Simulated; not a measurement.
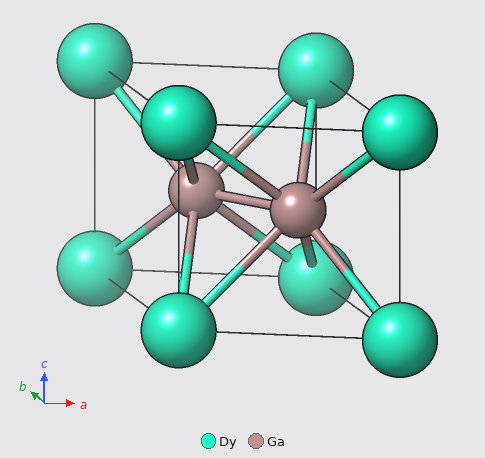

This ball-and-stick model is shown slightly off an axis. The unit cell is outlined; an atom on or near a face, edge or corner is repeated at each equivalent position.

The lattice constants are a = 4.21 Å, b = 4.22 Å, c = 4.10 Å, α = 90.00°, β = 90.06°, γ = 120.05°.

Bond cut-offs: Dy–Ga up to 3.53 Å, Ga–Ga up to 2.73 Å (cut-off distances).

### What is the chemical formula?

DyGa₂. The cell holds 1 Dy, 2 Ga, counting shared atoms by their share.

### Describe the connectivity.

The bonds build a three-dimensional framework.

### Identify the parent structure behind the distortion.

Strictly the space group is C2/m (No. 12, within 0.01 Å). It is a distorted form of a primitive hexagonal structure, space group P6/mmm (No. 191) within 0.25 Å: AlB₂ type.

Provenance: a structure type known for this compound. Earlier steps of the study may have refined or changed the cell and positions. An electronic-structure calculation with the program was run on it.

At this level of theory the cell isn't at rest (compressed, at 7 GPa), so its distances can differ from those at equilibrium, the more so the softer the solid.

Cost: the PBE+U single point behind this (3 atoms in its input) took 3.2 min on 2 threads of Arm Neoverse V1, with a peak memory of 0.81 GiB. Command: `dft run input.yaml --threads 2 --pin off --max-ram 2662MiB --backend cpu --events-out ev --progress --plain --runs-dir out`. The host was shared with other jobs. The program was a development build.
